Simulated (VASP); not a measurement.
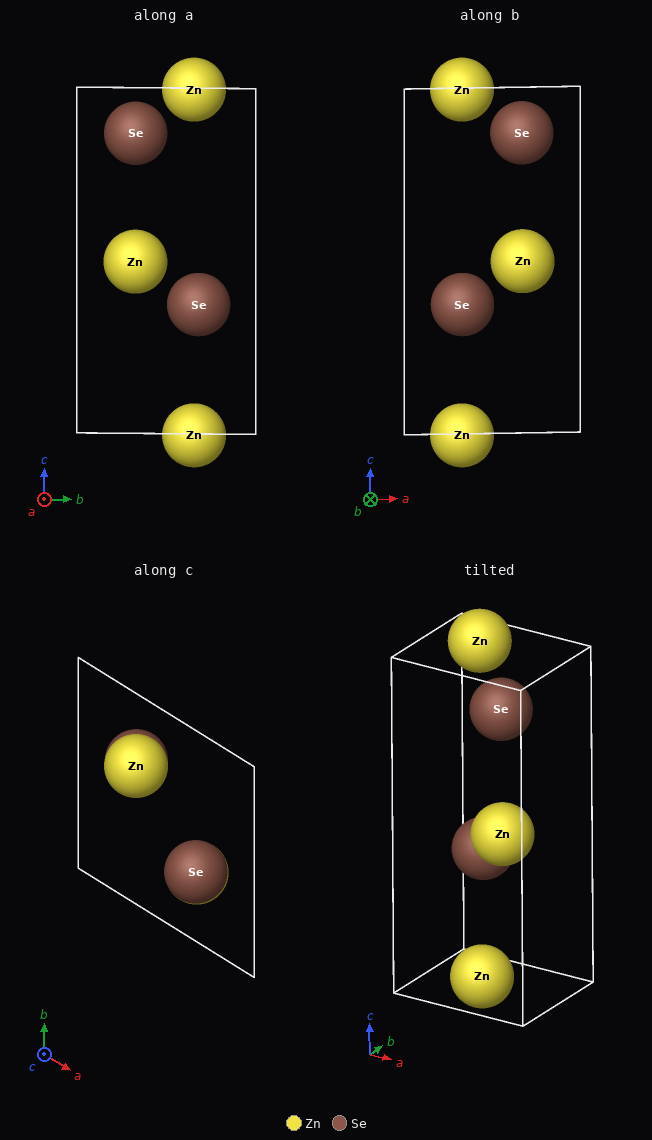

Spheres-only representation of a periodic structure, projected along the a axis, along the b axis, along the c axis and slightly off an axis. The wireframe shows the unit cell.

Lattice parameters: a = 3.9318 Å, b = 4.0046 Å, c = 6.5711 Å, α = 91.156°, β = 88.610°, γ = 121.868°.

**Reconstruct the structure as a CIF in P1 with every atom of the cell, with free fractional coordinates to two decimals.**

```cif
data_structure
_symmetry_space_group_name_H-M 'P 1'
_symmetry_Int_Tables_number 1
_cell_length_a 3.9318
_cell_length_b 4.0046
_cell_length_c 6.5711
_cell_angle_alpha 91.156
_cell_angle_beta 88.610
_cell_angle_gamma 121.868
_cell_volume 87.84
loop_
_atom_site_label
_atom_site_type_symbol
_atom_site_fract_x
_atom_site_fract_y
_atom_site_fract_z
_atom_site_occupancy
Zn1 Zn 0.33 0.66 0.00 1
Zn2 Zn 0.67 0.33 0.50 1
Se1 Se 0.33 0.68 0.37 1
Se2 Se 0.67 0.33 0.87 1
```

Starting structure: a structure type filled with these elements by a generator (whether the compound takes this form wasn't checked). Earlier steps of the study may have refined or changed the cell and positions. VASP was used for an electronic-structure calculation on it.

At this level of theory the cell isn't at rest (compressed, at 6 GPa and force components up to 0.8 eV/Å), so its distances can differ from those at equilibrium, the more so the softer the solid.

The PBE single point behind this (4 atoms in its input) took 2.9 min of wall time on one MPI rank of Intel Xeon Platinum 8488C. Launch command: `mpirun -np 1 vasp_std`. The host was shared with other jobs.
